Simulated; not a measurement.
WSe2: geometry relaxation

- system: WSe2 (6 atoms in the cell)
- method: DFT PBE, scalar-relativistic, plane waves, PAW, no spin polarisation

The structure was made by a generator, so it may or may not be a known phase. Figures and captions count atoms from 1; the log counts them from 0 in places.

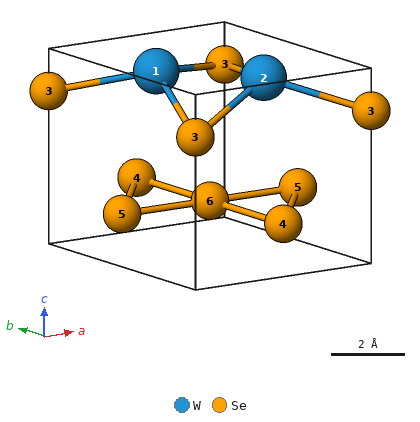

Figure 1. The structure as given in the input (ball-and-stick view of the cell of the calculation, seen at an oblique angle; atoms are numbered from 1 in the order of the input).

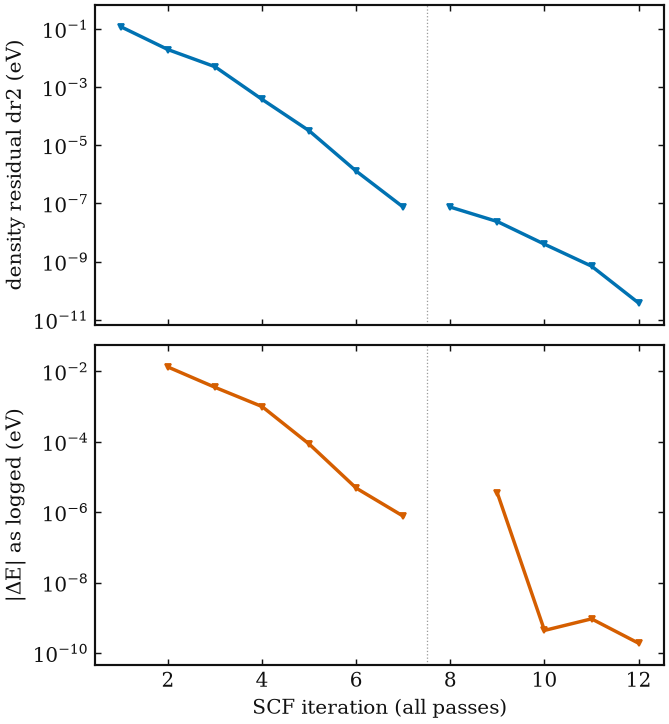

Figure 2. Convergence of the self-consistent field: density residual dr2 and size of the energy change against the SCF iteration. The dotted lines part the SCF passes of the relaxation: geometry steps, rejected trials and re-solves on a re-selected basis. The passes take 7 and 5 iterations.

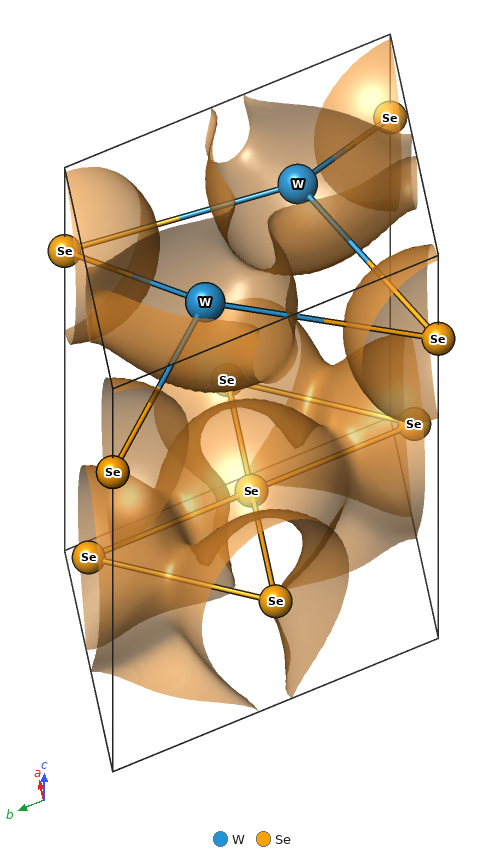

Figure 3. Isosurface of the valence pseudo-density at 0.3 e/Å³ (orange), seen at an oblique angle. Sticks mark near contacts. The outline is the cell set on symmetry axes. At this value the density is joined into sheets; it holds about 90 % of the electrons treated as valence (semicore included). On the grid the lowest density along these lines, outside the cores, is 0.51 e/Å³ (W–Se, 2.56 Å) and 0.42 e/Å³ (Se–Se, 2.60 Å). The fields are those of the smooth PAW valence density.

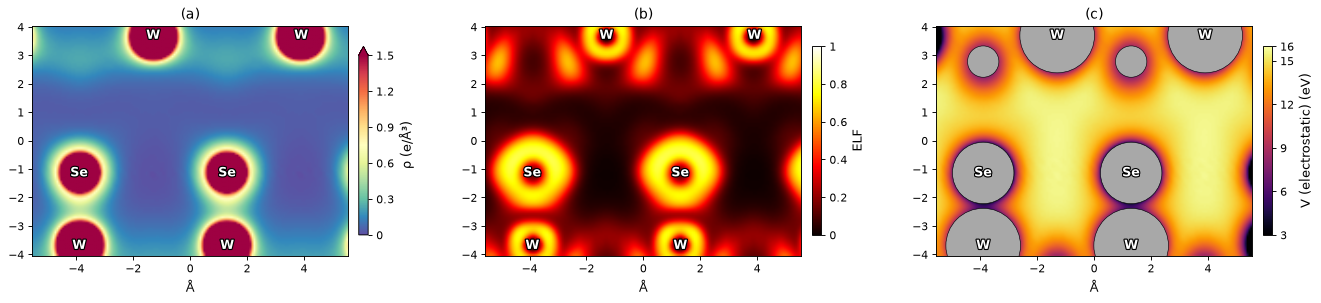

Figure 4. (a) valence pseudo-density; (b) ELF; (c) electrostatic potential energy of an electron on the (101̄) plane of the conventional cell. Grey discs, where drawn, cover atomic cores. Atoms in the plane: W and Se. W–Se (2.56 Å): the density is about 0.51 e/Å³ at the midpoint; the ELF is about 0.45 at the midpoint. The density dies away to nearly zero in the voids. The strong features right at W lie inside the PAW spheres (semicore, d or f shells) and say nothing about bonding. Outside the cores the potential energy rises away from the atoms and is highest about 2.6 Å from the nearest atoms; outside the discs it spans about 12 eV, and its zero is arbitrary.

These pictures come from the run below.

**Input**
```yaml
crystal:
  lattice:
    - [5.2003201848, 0.0, 0.0]
    - [-2.6001600924, 4.5036093879, 0.0]
    - [0.0, 0.0, 5.8516599783]
  atoms:
    - { symbol: W, position: [0.3333333333, 0.6666666667, 0.917587582] }
    - { symbol: W, position: [0.6666666667, 0.3333333333, 0.917587582] }
    - { symbol: Se, position: [0.0, 0.0, 0.7823381793] }
    - { symbol: Se, position: [0.5, 0.0, 0.2709939189] }
    - { symbol: Se, position: [0.0, 0.5, 0.2709939189] }
    - { symbol: Se, position: [0.5, 0.5, 0.2709939189] }
basis:
  ecutwfc: 420
kpoints:
  mp_grid: { grid: [12, 12, 6] }
hamiltonian:
  xc: pbe
scf:
  occupations: { method: gaussian, width: 0.1 }
output:
  forces: true
  stress: true
  eigenvalues: true
  write_density: true
  write_potential: true
  elf: true
  volumetric_format: npy
relax:
  adjacent_minimum: "off"
  f_tol: 0.01
  max_steps: 80
  cell: { stress_tol: 0.05 }
```

Launch command:
```bash
dft run input.yaml --threads 1 --pin off --max-ram 2560MiB --backend cpu --events-out ev --progress --plain --runs-dir out
```

**Output**
```
Engine: dft, x86_64-unknown-linux-gnu
Pseudopotentials: kind: paw
Pseudopotential: W, paw, valence charge 14, recommended cutoff 420 eV (normal), W.paw
Pseudopotential: Se, paw, valence charge 16, recommended cutoff 420 eV (normal), Se.paw
Functional definition: PBE
  parameter kappa = 0.804
  parameter beta = 0.06672455060314922
  exchange = pbe_x(kappa = kappa, mu = beta*pi^2/3)
  correlation = pbe_c(beta = beta)
Crystal: 6 atoms, lattice volume = 137.047 Å³
Basis set: ecut = 420 eV, 2617 PW (Γ), exchange–correlation on 72×72×80 points (8 copies of the dense FFT grid, shifted against one another)
Bands: 56, of which v1, the nominal top of the filled ones, is band 46 counted from 1 (45 counted from 0)
Symmetry: 12 space group operations
Space group: P6mm (ITA 183), of the structure as read, at distance tolerance 5.2e-5 Å
k-points: 76 of 864 (time reversal used)
Non-local potential: W, projectors of the file, l = 0: 3, l = 1: 2, l = 2: 2, l = 3: 1
Non-local potential: Se, projectors of the file, l = 0: 2, l = 1: 2, l = 2: 3, l = 3: 1
PAW form: soft (Blöchl's): semilocal exchange-correlation on the pseudo side does not see the compensation charge
PAW one-centre angular grid: W, 590 points (default); XC on 64 Gauss nodes
PAW one-centre angular grid: Se, 590 points (default); XC on 64 Gauss nodes
Initial density: superposition of atomic densities (neutral atoms: chi_scale 0, normalization atom), corrected by the library's trained network
Initial wavefunctions: pseudopotential atomic-orbital guess
Functional: x = pbe(κ = 0.804, μ = 0.2195149727645171), c = pbe(β = 0.06672455060314922)
SCF iter   1: F=—  HF=-42640.888080 eV  |F-HF|=—  |Δ(HF+E_count)|=         —  Δρ=7.16e-3  dr2=1.18e-1  ethr=1.77e-3  ⟨swp⟩=5.6  Hψ=16003  notcnv=0
preconditioner: auto → LDOS  [metal: Δε(μ)=0.016 eV  Ē_g=7.974 eV  σ=0.100 eV  W_gap=0.09  n_scr=28 (ndim 8)  ℏωp=19.0 eV  f_vac=0.031  D(μ)=4.36/eV (n_scr^D=22)  β→1.0]
SCF iter   2: F=—  HF=-42640.874777 eV  |F-HF|=—  |Δ(HF+E_count)|=   1.33e-2  Δρ=2.64e-3  dr2=1.94e-2  ethr=1.28e-4  ⟨swp⟩=2.0  Hψ=6492  notcnv=0  defer=155
SCF iter   3: F=—  HF=-42640.871256 eV  |F-HF|=—  |Δ(HF+E_count)|=   3.52e-3  Δρ=1.24e-3  dr2=4.99e-3  ethr=2.10e-5  ⟨swp⟩=2.0  Hψ=6600  notcnv=0  defer=155
SCF iter   4: F=—  HF=-42640.870253 eV  |F-HF|=—  |Δ(HF+E_count)|=   1.00e-3  Δρ=4.46e-4  dr2=3.77e-4  ethr=5.42e-6  ⟨swp⟩=2.0  Hψ=5142  notcnv=0  defer=155
SCF iter   5: F=—  HF=-42640.870167 eV  |F-HF|=—  |Δ(HF+E_count)|=   8.62e-5  Δρ=1.21e-4  dr2=3.14e-5  ethr=4.10e-7  ⟨swp⟩=2.0  Hψ=5216  notcnv=0  defer=155
SCF iter   6: F=—  HF=-42640.870162 eV  |F-HF|=—  |Δ(HF+E_count)|=   4.82e-6  Δρ=2.61e-5  dr2=1.29e-6  ethr=3.42e-8  ⟨swp⟩=2.0  Hψ=5903  notcnv=0  defer=155
SCF iter   7: F=-42640.870163 eV  HF=-42640.870163 eV  |F-HF|=3.64e-8  |Δ(HF+E_count)|=   7.67e-7  Δρ=7.13e-6  dr2=7.44e-8  ethr=1.09e-10  ⟨swp⟩=11.9  Hψ=29953  notcnv=0
SCF 1 converged in 7 iterations: F = -42640.870163 eV  dr2 = 7.44e-8
  greatest PAW one-centre occupation: 1.000 electrons in one spin orbital (limit 2), on the Se atom at site 5 (counted from 0), in its partial waves of l = 2
relax step   1: F+E_penalty+E_count = -42640.87016328 eV  Δ(F+E_penalty+E_count) = +0.000e0 eV  max|allowed force component| = 2.236e-4 eV/Å  Δτ_max = 0.0000 Å  P = -0.007 GPa  Ω = 137.047 Å³  (7 SCF iters, dr2 threshold 1.00e-7 eV, accepted)
Initial density: handed on by an earlier stage of this run
Initial wavefunctions: pseudopotential atomic-orbital guess (no wavefunctions were taken with the density)
iter 1 solved again at ethr=1.23e-7 eV; its pass at ethr=3.10e-3 eV (dr2=1.13e-4 eV) is discarded
SCF iter   1: F=—  HF=-42640.870167 eV  |F-HF|=—  |Δ(HF+E_count)|=         —  Δρ=7.12e-6  dr2=7.48e-8  ethr=1.23e-7  ⟨swp⟩=3.3  Hψ=25961  notcnv=0
preconditioner: auto → LDOS  [metal: Δε(μ)=0.012 eV  Ē_g=7.944 eV  σ=0.100 eV  W_gap=0.07  n_scr=28 (ndim 8)  ℏωp=19.0 eV  f_vac=0.029  D(μ)=4.49/eV (n_scr^D=28)  β→1.0]
SCF iter   2: F=—  HF=-42640.870163 eV  |F-HF|=—  |Δ(HF+E_count)|=   3.45e-6  Δρ=3.45e-6  dr2=2.38e-8  ethr=8.13e-11  ⟨swp⟩=2.9  Hψ=8280  notcnv=0
SCF iter   3: F=—  HF=-42640.870163 eV  |F-HF|=—  |Δ(HF+E_count)|=  4.37e-10  Δρ=1.52e-6  dr2=3.97e-9  ethr=2.59e-11  ⟨swp⟩=2.0  Hψ=6313  notcnv=0
SCF iter   4: F=—  HF=-42640.870163 eV  |F-HF|=—  |Δ(HF+E_count)|=  9.31e-10  Δρ=7.28e-7  dr2=7.00e-10  ethr=4.31e-12  ⟨swp⟩=2.0  Hψ=5407  notcnv=0
SCF iter   5: F=-42640.870163 eV  HF=-42640.870163 eV  |F-HF|=0.00e0  |Δ(HF+E_count)|=  1.89e-10  Δρ=1.52e-7  dr2=3.79e-11  ethr=1.00e-12  ⟨swp⟩=5.1  Hψ=21691  notcnv=0
SCF 2 converged in 5 iterations: F = -42640.870163 eV  dr2 = 3.79e-11
  greatest PAW one-centre occupation: 1.000 electrons in one spin orbital (limit 2), on the Se atom at site 3 (counted from 0), in its partial waves of l = 2
relax step   2: F+E_penalty+E_count = -42640.87016330 eV  Δ(F+E_penalty+E_count) = -2.033e-8 eV  max|allowed force component| = 2.301e-4 eV/Å  Δτ_max = 0.0000 Å  P = -0.007 GPa  Ω = 137.047 Å³  stress off target by 1.55e-2 GPa  SCF on the basis re-selected at this cell (its energy is not comparable with the rows above)  (5 SCF iters)
basis re-selected at this cell: Δ(F+E_penalty+E_count) = -2.033e-8 eV, ΔP = -0.000 GPa vs the last step (what re-selecting the basis moved, of the pressure what is left beyond the Pulay correction that the steps carried, after the strain that the cell walked since its last selection, with what the two solves' SCF thresholds leave and, on support functions, any second-order correction that the steps lacked; it is no measure of the basis error at this ecutwfc). This SCF's stress stands 1.55e-2 GPa from its target on what of the cell is left free (relax.cell.stress_tol is 5.00e-2 GPa) and its largest allowed force component is 2.30e-4 eV/Å (relax.f_tol is 1.00e-2 eV/Å): within both
SCF converged after 5 iterations
Free energy (F): -42640.870163 eV
Harris-Foulkes:  -42640.870163 eV  (|F-HF|=0.00e0)
Internal energy: -42640.847708 eV  (E = F + TS)
E sigma→0 (E₀):  -42640.858936 eV
Entropy (-TS):   -0.022455 eV (-3.743 meV/atom)
Fermi energy:    11.703528 eV
--- Per-component energies (eV) ---
  E_band       = -1859.860417
  E_kinetic    = 1367.286279
  E_local      = -12357.474179  (includes V_loc(G=0)·N_el)
  E_nonlocal   = -2371.518124
  E_hartree    = 5873.724518
  E_xc         = -946.015757
  E_vxc        = -864.212600  (∫ρ·V_xc dr)
  E_paw        = -24774.065724  (= ΣΔE_a)
  E_vpaw       = 618.611348  (= ΣTr[D̂ρ^β])
  E_aug_tail   = -0.002510  (compensation charges beyond the density's cutoff)
  E_ewald      = -9432.782211
  E_smearing   = -0.022455  (= −TS)
  E_closure    = 0.000000  (closes the sum)
  Σ components = -42640.870163   (vs F -42640.870163, Δ=0.00e0)
--- Forces (eV/Å), atoms counted from 1 ---
  atom   1  W      0.00000000    -0.00000000    -0.00010248
  atom   2  W      0.00000000     0.00000000    -0.00010248
  atom   3  Se     0.00000000     0.00000000    -0.00023000
  atom   4  Se     0.00000000    -0.00000000     0.00014523
  atom   5  Se     0.00000000     0.00000000     0.00014523
  atom   6  Se     0.00000000     0.00000000     0.00014523
  max |Σ_I F_I| component: 7.33e-7 eV/Å
--- Stress (GPa, compression-positive) ---
       -0.002349       0.000000      -0.000000
        0.000000      -0.002349       0.000000
       -0.000000      -0.000000      -0.015532
  P = ⅓ Tr σ = -0.0067 GPa (-0.067 kbar)
--- Band table (eV; the first three rows and the last of 76) ---
  k-point 0: bands = ["-62.9552", "-62.9288", "-37.5979", "-37.5685", "-37.5685", "-37.5309", "-37.5304", "-37.5304", "-37.5085", "-37.5085", "-37.4937", "-37.4260", "-37.4183", "-37.4183", "-37.4126", "-37.4126", "-37.4102", "-36.3824", "-36.3824", "-36.2600", "-36.2600", "-36.2193", "-27.3275", "-27.2587", "-27.2324", "-27.2324", "-26.9868", "-26.9868", "-5.6603", "-1.1849", "-1.1480", "-1.1480", "1.9459", "4.9442", "5.3918", "5.3918", "7.6345", "7.6345", "7.9489", "7.9489", "8.8969", "9.9737", "10.4096", "10.4096", "11.7457", "11.7457", "11.7667", "12.4452", "13.4318", "13.4318", "14.0159", "14.0159", "14.2276", "14.7001", "15.8907", "16.0810"]
  k-point 1: bands = ["-62.9552", "-62.9288", "-37.5979", "-37.5685", "-37.5685", "-37.5309", "-37.5304", "-37.5304", "-37.5085", "-37.5085", "-37.4937", "-37.4260", "-37.4183", "-37.4183", "-37.4126", "-37.4126", "-37.4102", "-36.3824", "-36.3824", "-36.2600", "-36.2600", "-36.2193", "-27.3275", "-27.2588", "-27.2324", "-27.2324", "-26.9868", "-26.9868", "-5.6491", "-1.2071", "-1.1515", "-1.1515", "1.9632", "4.9329", "5.4052", "5.4052", "7.6862", "7.6862", "7.8941", "7.8941", "8.5905", "10.3416", "10.4186", "10.4186", "11.8218", "11.8218", "11.8895", "12.0894", "13.4304", "13.4304", "13.7436", "13.7436", "14.2292", "14.9379", "16.1084", "16.1084"]
  k-point 2: bands = ["-62.9552", "-62.9288", "-37.5979", "-37.5685", "-37.5685", "-37.5309", "-37.5304", "-37.5304", "-37.5085", "-37.5085", "-37.4937", "-37.4260", "-37.4183", "-37.4183", "-37.4126", "-37.4126", "-37.4102", "-36.3824", "-36.3824", "-36.2600", "-36.2600", "-36.2193", "-27.3276", "-27.2588", "-27.2324", "-27.2324", "-26.9868", "-26.9868", "-5.6263", "-1.2520", "-1.1585", "-1.1585", "1.9983", "4.9140", "5.4331", "5.4331", "7.7882", "7.7882", "7.7947", "7.7947", "8.2090", "10.4402", "10.4402", "10.7392", "11.5491", "11.9640", "11.9640", "12.3779", "13.2781", "13.2781", "13.4395", "13.4395", "14.2326", "15.3185", "16.1611", "16.1611"]
  k-point 75: bands = ["-62.9420", "-62.9420", "-37.5727", "-37.5727", "-37.5537", "-37.5440", "-37.5225", "-37.5225", "-37.5195", "-37.5195", "-37.5080", "-37.4196", "-37.4196", "-37.4188", "-37.4144", "-37.4144", "-37.4139", "-36.3823", "-36.3823", "-36.2600", "-36.2600", "-36.2193", "-27.2935", "-27.2935", "-27.2595", "-27.1103", "-27.1103", "-26.9594", "-4.1352", "-4.1352", "-1.5548", "-1.0867", "5.5114", "5.5114", "5.7572", "5.7572", "6.6007", "7.7391", "8.2267", "8.2267", "9.4328", "9.4328", "9.8950", "10.1572", "10.5237", "11.4600", "11.4600", "11.8888", "11.8888", "12.4270", "13.7578", "13.9458", "13.9458", "14.3747", "16.1268", "16.1268"]
--- Relaxed structure (1 steps of the walk, 1 accepted, 1 SCFs on fresh bases) ---
  F+E_penalty+E_count = -42640.87016330 eV   max|allowed force component| = 2.301e-4 eV/Å   (the final SCF, on the basis selected at the relaxed cell)
  cell:  # Å, volume = 137.0471 Å³
    - [5.200320184828991, 0.0, 0.0]
    - [-2.6001600924144954, 4.503609387874893, 0.0]
    - [0.0, 0.0, 5.8516599783]
  atoms:
    - { symbol: W, position: [0.3333333333333333, 0.6666666666666669, 0.917587582] }
    - { symbol: W, position: [0.666666666666667, 0.33333333333333337, 0.917587582] }
    - { symbol: Se, position: [0.0, 0.0, 0.7823381793] }
    - { symbol: Se, position: [0.5000000000000001, 0.0, 0.2709939189] }
    - { symbol: Se, position: [-5.551115123125783e-17, 0.5, 0.2709939189] }
    - { symbol: Se, position: [0.5, 0.5, 0.2709939189] }
```

**Trajectory as extended XYZ (Å, eV, eV/Å), 2 frames, from step=1 to step=2**
```
6
Lattice="5.2003 0.0000 0.0000 -2.6002 4.5036 0.0000 0.0000 0.0000 5.8517" Properties=species:S:1:pos:R:3:forces:R:3 step=1 energy=-42640.87016 pressure_GPa=-0.01
W     0.0000    3.0024    5.3694    0.0000   0.0000  -0.0001
W     2.6002    1.5012    5.3694    0.0000   0.0000  -0.0001
Se    0.0000    0.0000    4.5780    0.0000   0.0000  -0.0002
Se    2.6002    0.0000    1.5858    0.0000   0.0000   0.0002
Se   -1.3001    2.2518    1.5858    0.0000   0.0000   0.0002
Se    1.3001    2.2518    1.5858    0.0000   0.0000   0.0002
6
Lattice="5.2003 0.0000 0.0000 -2.6002 4.5036 0.0000 0.0000 0.0000 5.8517" Properties=species:S:1:pos:R:3:forces:R:3 step=2 energy=-42640.87016 pressure_GPa=-0.01
W     0.0000    3.0024    5.3694    0.0000   0.0000  -0.0001
W     2.6002    1.5012    5.3694    0.0000   0.0000  -0.0001
Se    0.0000    0.0000    4.5780    0.0000   0.0000  -0.0002
Se    2.6002    0.0000    1.5858    0.0000   0.0000   0.0001
Se   -1.3001    2.2518    1.5858    0.0000   0.0000   0.0001
Se    1.3001    2.2518    1.5858    0.0000   0.0000   0.0001
```

**Key numbers**

| quantity | value |
| --- | --- |
| outcome | converged |
| space group (tolerance 0.01 Å) | P6mm (183) |
| electrons treated | 92 |
| free energy | −42640.8702 eV |
| Fermi energy | 11.704 eV |
| gap on the k-point mesh | none (metallic) |
| pressure | −0.01 GPa |
| final volume | 137.05 Å³ |
| largest force (length of the vector) at the end | under 0.001 eV/Å |
| final cell | a = 5.200 Å, b = 5.200 Å, c = 5.852 Å, α = 90.00°, β = 90.00°, γ = 120.00° |
| hardware | 1 thread of AMD EPYC (Zen 3), 32 GiB of memory available, shared host |
| wall time | 83 s |
| peak memory | 0.72 GiB |

**Remarks**

Spin–orbit coupling is left out, which matters for W.
